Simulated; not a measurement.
## Two runs on C

System: C (3 atoms in the cell).
Method of run 1: DFT PBE, scalar-relativistic, plane waves, PAW, spin-polarised.

The structure was made by a generator, so it may or may not be a known phase. Text and figures count atoms from 1; the logs count them from 0 in places.

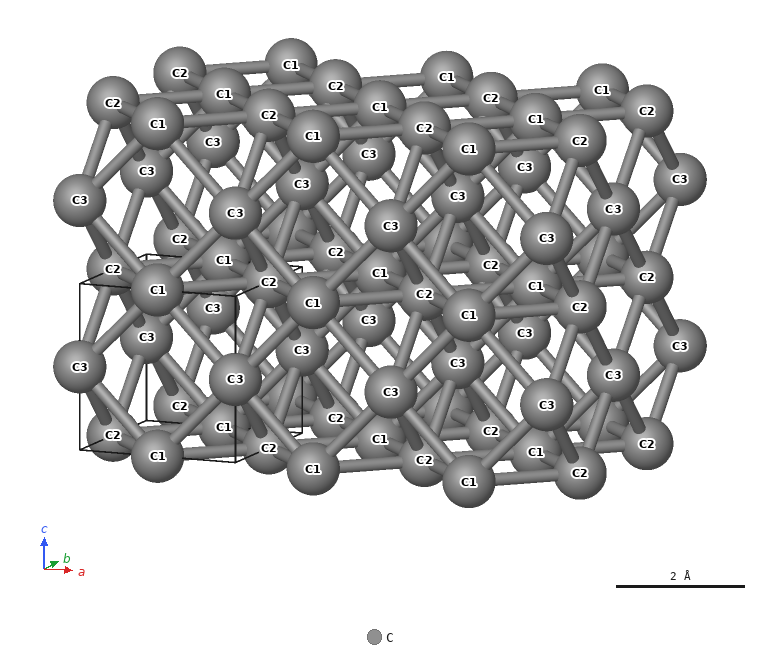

The input geometry (ball-and-stick view of the cell of the calculation, repeated 3 × 2 × 2, seen slightly off an axis; atoms are numbered from 1 in the order of the input). An atom can appear more than once, as a periodic image.

## Input, run 1
```yaml
crystal:
  lattice:
    - [2.658464219, 0.0, 0.0]
    - [0.0, 2.658464219, 0.0]
    - [0.0, 0.0, 2.658464219]
  atoms:
    - { symbol: C, position: [0.5, 0.0, 0.0], spin: 1.0 }
    - { symbol: C, position: [0.0, 0.5, 0.0], spin: 1.0 }
    - { symbol: C, position: [0.0, 0.0, 0.5], spin: 1.0 }
basis:
  ecutwfc: 420
kpoints:
  mp_grid: { grid: [6, 6, 6] }
hamiltonian:
  xc: pbe
scf:
  occupations: { method: gaussian, width: 0.1 }
  lower_state_search: "off"
output:
  forces: true
  stress: true
  eigenvalues: true
  populations: true
magnetization:
  spin_polarized: true
```

Command:
```bash
dft run input.yaml --threads 1 --pin off --max-ram 2560MiB --backend cpu --events-out ev --progress --plain --runs-dir out
```

Hardware: 1 thread of Intel Xeon @ 2.50GHz (Skylake/Cascade Lake), 189 GiB of memory available, shared host.

## Output, shortened to warnings, some set-up lines, iterations and results (run 1)
```
WARN: the starting moments were not kept: the SCF closed with an absolute magnetisation of 1.7e-6 μB, where they sum to 3 μB in size (3 sites). That is at most 0.1 of that sum. Measured as dr2_m measures the in/out step, that magnetisation stands 6.0e-13 eV from none, at or under the dr2_threshold of 1.0e-7 eV: it is no larger than a step whose dr2_m would equal this threshold. The system may …
Basis set: ecut = 420 eV, 365 PW (Γ), exchange–correlation on 36×36×36 points (8 copies of the dense FFT grid, shifted against one another)
Symmetry: 48 space group operations
k-points: 20 of 216
Initial density: superposition of atomic densities (chi_scale 0.1, normalization cell)
[...]
SCF iter   1: F=—  HF=-740.961796 eV  |F-HF|=—  |Δ(HF+E_count)|=         —  Δρ=7.28e-2 (↑6.64e-2 ↓7.28e-2)  dr2=1.76e-1  dr2_m=7.76e-1  M=0.739 μB ∫|m|=0.739 μB  β_m=0.30  …
SCF iter   2: F=—  HF=-741.353182 eV  |F-HF|=—  |Δ(HF+E_count)|=   3.91e-1  Δρ=5.46e-2 (↑4.95e-2 ↓5.46e-2)  dr2=1.12e-1  dr2_m=4.30e-1  M=0.644 μB ∫|m|=0.644 μB  β_m=0.30  …
SCF iter   3: F=—  HF=-741.569678 eV  |F-HF|=—  |Δ(HF+E_count)|=   2.16e-1  Δρ=3.69e-2 (↑3.63e-2 ↓3.69e-2)  dr2=2.07e-3  dr2_m=2.30e-1  M=0.581 μB ∫|m|=0.581 μB  β_m=0.30  …
SCF iter   4: F=—  HF=-741.680794 eV  |F-HF|=—  |Δ(HF+E_count)|=   1.11e-1  Δρ=2.83e-2 (↑2.82e-2 ↓2.83e-2)  dr2=7.99e-4  dr2_m=1.37e-1  M=0.502 μB ∫|m|=0.502 μB  β_m=0.30  …
SCF iter   5: F=—  HF=-741.751676 eV  |F-HF|=—  |Δ(HF+E_count)|=   7.09e-2  Δρ=2.43e-2 (↑2.43e-2 ↓2.43e-2)  dr2=1.28e-4  dr2_m=1.01e-1  M=0.370 μB ∫|m|=0.370 μB  β_m=0.30  …
[... 6 lines ...]
SCF iter  12: F=—  HF=-741.891195 eV  |F-HF|=—  |Δ(HF+E_count)|=   6.21e-5  Δρ=1.52e-4 (↑1.52e-4 ↓1.33e-4)  dr2=1.88e-7  dr2_m=3.47e-6  M=0.000 μB ∫|m|=0.001 μB  β_m=0.91  …
SCF iter  13: F=-741.891201 eV  HF=-741.891201 eV  |F-HF|=3.05e-8  |Δ(HF+E_count)|=   6.11e-6  Δρ=2.06e-5 (↑1.12e-5 ↓2.06e-5)  dr2=9.92e-8  dr2_m=2.77e-8  M=0.000 μB …
SCF iter  14: F=-741.891201 eV  HF=-741.891201 eV  |F-HF|=1.28e-9  |Δ(HF+E_count)|=  7.24e-10  Δρ=2.69e-6 (↑2.69e-6 ↓2.10e-6)  dr2=2.65e-10  dr2_m=9.47e-10  M=0.000 μB …
SCF iter  15: F=-741.891201 eV  HF=-741.891201 eV  |F-HF|=8.19e-12  |Δ(HF+E_count)|=   1.74e-9  Δρ=3.24e-7 (↑2.00e-7 ↓3.24e-7)  dr2=7.90e-12  dr2_m=9.49e-12  M=-0.000 μB …
SCF 1 converged in 15 iterations: F = -741.891201 eV  dr2 = 7.90e-12
SCF converged after 15 iterations
Magnetization: -0.0000 μB (6.0000 up, 6.0000 down)
Absolute magnetization: 0.0000 μB (∫|ρ↑−ρ↓|, with the PAW one-centre terms)
Spin contamination: 0.0000 ħ² per cell (⟨S²⟩ above its minimum at these occupations)
Per-site moments (μB) at R_I (Å): [(-2.6471520421346736e-7, 0.7754249566786383), (-2.647152041700586e-7, 0.7754249566786383), (-2.6471520420981125e-7, 0.7754249566786383)]
Free energy (F): -741.891201 eV
Harris-Foulkes:  -741.891201 eV  (|F-HF|=8.19e-12)
Internal energy: -741.887845 eV  (E = F + TS)
E sigma→0 (E₀):  -741.889523 eV
Entropy (-TS):   -0.003356 eV (-1.119 meV/atom)
Fermi energy:    13.341868 eV
--- Per-component energies (eV) ---
  E_band       = 51.969762
  E_kinetic    = 253.058919
  E_local      = -149.445371  (includes V_loc(G=0)·N_el)
  E_nonlocal   = 81.713703
  E_hartree    = 28.903969
  E_xc         = -141.962716
  E_vxc        = -175.990223  (∫ρ·V_xc dr)
  E_paw        = -293.865425  (= ΣΔE_a)
  E_vpaw       = -15.175226  (= ΣTr[D̂ρ^β])
  E_aug_tail   = 0.000013  (compensation charges beyond the density's cutoff)
  E_ewald      = -520.290936
  E_smearing   = -0.003356  (= −TS)
  E_closure    = 0.000000  (closes the sum)
  Σ components = -741.891201   (vs F -741.891201, Δ=0.00e0)
--- Forces (eV/Å), atoms counted from 1 ---
  atom   1  C      0.00000000    -0.00000000    -0.00000000
  atom   2  C      0.00000000    -0.00000000    -0.00000000
  atom   3  C      0.00000000     0.00000000    -0.00000000
  max |Σ_I F_I| component: 3.25e-30 eV/Å
--- Stress (GPa, compression-positive) ---
       -0.167721      -0.000000       0.000000
        0.000000      -0.167721      -0.000000
       -0.000000      -0.000000      -0.167721
  P = ⅓ Tr σ = -0.1677 GPa (-1.677 kbar)
--- Löwdin populations: 3 sites ---
  site symbol       q [e]    m [muB]
     0      C      3.9770    -0.0000
     1      C      3.9770    -0.0000
     2      C      3.9770    -0.0000
  spilling = 0.005750 (of n_electrons = 12.000000)
```

The input of run 2 differs as follows (lines with − go, lines with + come):
```diff
-    - [2.658464219, 0.0, 0.0]
-    - [0.0, 2.658464219, 0.0]
-    - [0.0, 0.0, 2.658464219]
+    - [2.61035711, 0.0, 0.0]
+    - [0.0, 2.61035711, 0.0]
+    - [0.0, 0.0, 2.61035711]
```

Predict how the results change.

With the same functional and potentials, run 2 lies 11.3 meV per atom higher. The pressure goes from −0.17 to 8.65 GPa. The volume per atom goes from 6.26 to 5.93 Å³. The cell is scaled evenly with the atoms at fixed fractional positions, so −ΔP/Δ ln V estimates the bulk modulus midway between the two volumes: about 160 GPa. The SCF takes 16 iterations against 15.

## Output, shortened to warnings, some set-up lines, iterations and results (run 2)
```
WARN: the starting moments were not kept: the SCF closed with an absolute magnetisation of 2.1e-7 μB, where they sum to 3 μB in size (3 sites). That is at most 0.1 of that sum. Measured as dr2_m measures the in/out step, that magnetisation stands 1.1e-14 eV from none, at or under the dr2_threshold of 1.0e-7 eV: it is no larger than a step whose dr2_m would equal this threshold. The system may …
Basis set: ecut = 420 eV, 365 PW (Γ), exchange–correlation on 36×36×36 points (8 copies of the dense FFT grid, shifted against one another)
Symmetry: 48 space group operations
k-points: 20 of 216
Initial density: superposition of atomic densities (chi_scale 0.1, normalization cell)
[...]
SCF iter   1: F=—  HF=-740.937995 eV  |F-HF|=—  |Δ(HF+E_count)|=         —  Δρ=7.87e-2 (↑7.01e-2 ↓7.87e-2)  dr2=2.22e-1  dr2_m=8.33e-1  M=0.702 μB ∫|m|=0.702 μB  β_m=0.30  …
SCF iter   2: F=—  HF=-741.328485 eV  |F-HF|=—  |Δ(HF+E_count)|=   3.90e-1  Δρ=5.75e-2 (↑5.28e-2 ↓5.75e-2)  dr2=9.17e-2  dr2_m=4.62e-1  M=0.611 μB ∫|m|=0.611 μB  β_m=0.30  …
SCF iter   3: F=—  HF=-741.569166 eV  |F-HF|=—  |Δ(HF+E_count)|=   2.41e-1  Δρ=3.99e-2 (↑3.99e-2 ↓3.95e-2)  dr2=3.88e-3  dr2_m=2.54e-1  M=0.539 μB ∫|m|=0.539 μB  β_m=0.30  …
SCF iter   4: F=—  HF=-741.686648 eV  |F-HF|=—  |Δ(HF+E_count)|=   1.17e-1  Δρ=2.98e-2 (↑2.98e-2 ↓2.90e-2)  dr2=5.51e-4  dr2_m=1.41e-1  M=0.484 μB ∫|m|=0.484 μB  β_m=0.30  …
SCF iter   5: F=—  HF=-741.748475 eV  |F-HF|=—  |Δ(HF+E_count)|=   6.18e-2  Δρ=2.17e-2 (↑2.17e-2 ↓2.17e-2)  dr2=1.05e-5  dr2_m=7.68e-2  M=0.451 μB ∫|m|=0.451 μB  β_m=0.30  …
[... 7 lines ...]
SCF iter  13: F=-741.857163 eV  HF=-741.857163 eV  |F-HF|=2.03e-8  |Δ(HF+E_count)|=   3.65e-7  Δρ=1.23e-5 (↑1.21e-5 ↓1.23e-5)  dr2=2.30e-10  dr2_m=2.42e-8  M=0.001 μB …
SCF iter  14: F=-741.857163 eV  HF=-741.857163 eV  |F-HF|=8.78e-10  |Δ(HF+E_count)|=   4.95e-8  Δρ=2.67e-6 (↑2.67e-6 ↓2.38e-6)  dr2=6.24e-11  dr2_m=1.03e-9  M=0.000 μB …
SCF iter  15: F=-741.857163 eV  HF=-741.857163 eV  |F-HF|=2.57e-11  |Δ(HF+E_count)|=   2.20e-9  Δρ=4.53e-7 (↑4.53e-7 ↓4.09e-7)  dr2=9.98e-13  dr2_m=3.00e-11  M=0.000 μB …
SCF iter  16: F=-741.857163 eV  HF=-741.857163 eV  |F-HF|=2.27e-13  |Δ(HF+E_count)|=  7.14e-11  Δρ=6.88e-9 (↑6.10e-9 ↓6.88e-9)  dr2=6.73e-15  dr2_m=5.06e-15  M=0.000 μB …
SCF 1 converged in 16 iterations: F = -741.857163 eV  dr2 = 6.73e-15
SCF converged after 16 iterations
Magnetization: 0.0000 μB (6.0000 up, 6.0000 down)
Absolute magnetization: 0.0000 μB (∫|ρ↑−ρ↓|, with the PAW one-centre terms)
Spin contamination: 0.0000 ħ² per cell (⟨S²⟩ above its minimum at these occupations)
Per-site moments (μB) at R_I (Å): [(5.526732039076507e-8, 0.7613930006923013), (5.526732036708983e-8, 0.7613930006923013), (5.526732039178635e-8, 0.7613930006923013)]
Free energy (F): -741.857163 eV
Harris-Foulkes:  -741.857163 eV  (|F-HF|=2.27e-13)
Internal energy: -741.848592 eV  (E = F + TS)
E sigma→0 (E₀):  -741.852877 eV
Entropy (-TS):   -0.008571 eV (-2.857 meV/atom)
Fermi energy:    14.455178 eV
--- Per-component energies (eV) ---
  E_band       = 59.907733
  E_kinetic    = 258.661534
  E_local      = -142.132514  (includes V_loc(G=0)·N_el)
  E_nonlocal   = 81.172696
  E_hartree    = 27.748033
  E_xc         = -143.023254
  E_vxc        = -177.438118  (∫ρ·V_xc dr)
  E_paw        = -294.395553  (= ΣΔE_a)
  E_vpaw       = -15.851942  (= ΣTr[D̂ρ^β])
  E_aug_tail   = 0.000011  (compensation charges beyond the density's cutoff)
  E_ewald      = -529.879545
  E_smearing   = -0.008571  (= −TS)
  E_closure    = -0.000000  (closes the sum)
  Σ components = -741.857163   (vs F -741.857163, Δ=0.00e0)
--- Forces (eV/Å), atoms counted from 1 ---
  atom   1  C      0.00000000    -0.00000000    -0.00000000
  atom   2  C      0.00000000     0.00000000     0.00000000
  atom   3  C      0.00000000    -0.00000000     0.00000000
  max |Σ_I F_I| component: 4.14e-30 eV/Å
--- Stress (GPa, compression-positive) ---
        8.652743      -0.000000       0.000000
       -0.000000       8.652743      -0.000000
        0.000000      -0.000000       8.652743
  P = ⅓ Tr σ = 8.6527 GPa (86.527 kbar)
--- Löwdin populations: 3 sites ---
  site symbol       q [e]    m [muB]
     0      C      3.9760     0.0000
     1      C      3.9760     0.0000
     2      C      3.9760     0.0000
  spilling = 0.006007 (of n_electrons = 12.000000)
```

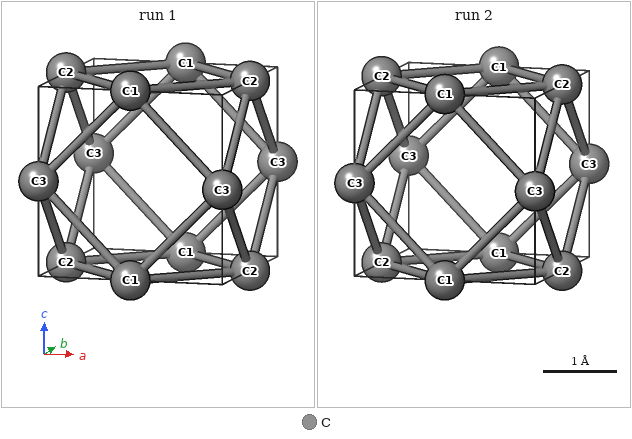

The two input geometries at one scale (ball-and-stick view of the cell of the calculation, seen slightly off an axis). The atoms keep their places relative to the cell (all moves are under 0.005 Å). The volume changes by −5.3 %, with a = b = c 2.658 → 2.610 Å (−1.8 %). Among the contacts that change: C1–C2 1.880 → 1.846 Å.

## The two runs side by side

| quantity | run 1 | run 2 |
| --- | --- | --- |
| outcome | converged | converged |
| free energy per atom (eV) | −247.2971 | −247.2857 |
| energy per atom, smearing taken to zero (eV) | −247.2965 | −247.2843 |
| gap on the mesh (eV) | 0.00 | 0.00 |
| net moment of the cell (μB) | 0.00 | 0.00 |
| absolute moment of the cell (μB) | 0.00 | 0.00 |
| pressure (GPa) | −0.17 | 8.65 |
| volume per atom (Å³) | 6.26 | 5.93 |
| largest force (eV/Å) | 0.000 | 0.000 |
| SCF iterations | 15 | 16 |
| irreducible k-points | 20 | 20 |
| plane waves at Γ | 365 | 365 |
| wall time (shared host) | 2.4 s | 2.8 s |

For both runs: Warnings: starting moments were lost or changed. For run 2: The cell is under a pressure of 8.7 GPa at this level, so it is not at its volume of zero pressure.
